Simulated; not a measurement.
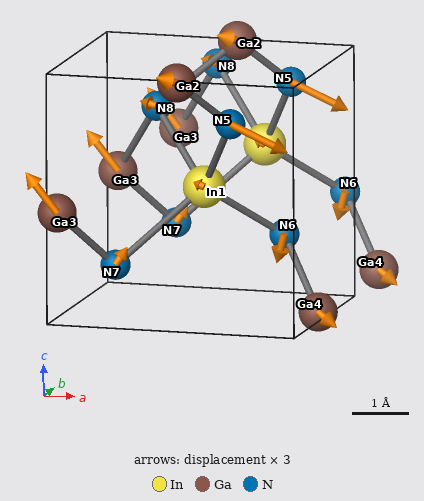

This is a relaxation of a crystal of InGa3N4 (a generated structure, set up in P1) (coarse preliminary run). The starting structure is drawn; orange arrows show the displacements (the part carried along by the change of the cell is left out), 3 times their true length.

A ball-and-stick model of the cell of the calculation, repeated 1 × 2 × 1 with one cell outlined, seen slightly off an axis.

Level of theory: DFT PBE, scalar-relativistic, plane waves, PAW. (plane-wave cutoff 420 eV; k-point mesh 4 × 4 × 4; occupations gaussian; smearing width 0.1 eV; no spin polarisation; cell and atoms relaxed; force threshold 0.025 eV/Å; at most 60 steps)

What happened in the run?

The energy falls by 4.244 eV per cell of the calculation in 5 accepted moves (7 points after the start). The largest force component goes from 10 to 0.00056 eV/Å. The pressure goes from 20.65 to 0.01 GPa. The SCF was repeated twice at an unchanged geometry on a basis and grid sized afresh for the cell, which shifted the energy by 11.7 meV per cell of the calculation at most. N5 moves most relative to the cell: 0.39 Å roughly along [2 0 −1]. By element the largest moves are N 0.39 Å, Ga 0.31 Å, In 0.07 Å. Cell: a 4.583 → 4.673 Å (+2.0 %), b 4.670 → 4.673 Å (+0.1 %), c 4.626 → 4.673 Å (+1.0 %), α 90.8° → 90.0°, β 91.2° → 90.0°, γ 88.2° → 90.0°. Volume +3.1 %. Among the contacts that change: Ga3–N5 2.500 → 1.988 Å, Ga2–N5 1.519 → 1.988 Å, Ga3–N7 1.752 → 1.988 Å, Ga4–N8 2.174 → 1.988 Å. Bond angles that change, for instance: In1–N5–Ga2 126.5° → 106.4°, In1–N6–Ga3 124.8° → 106.4°, N5–Ga2–N6 116.5° → 103.2°. The space group (tolerance 0.01 Å) goes from P1 (No. 1) to P-43m (No. 215). The run took 110 s on 1 thread of Intel(R) Xeon(R) Platinum 8259CL CPU @ 2.50GHz (Skylake/Cascade Lake), on a shared host, peak memory 0.49 GiB.
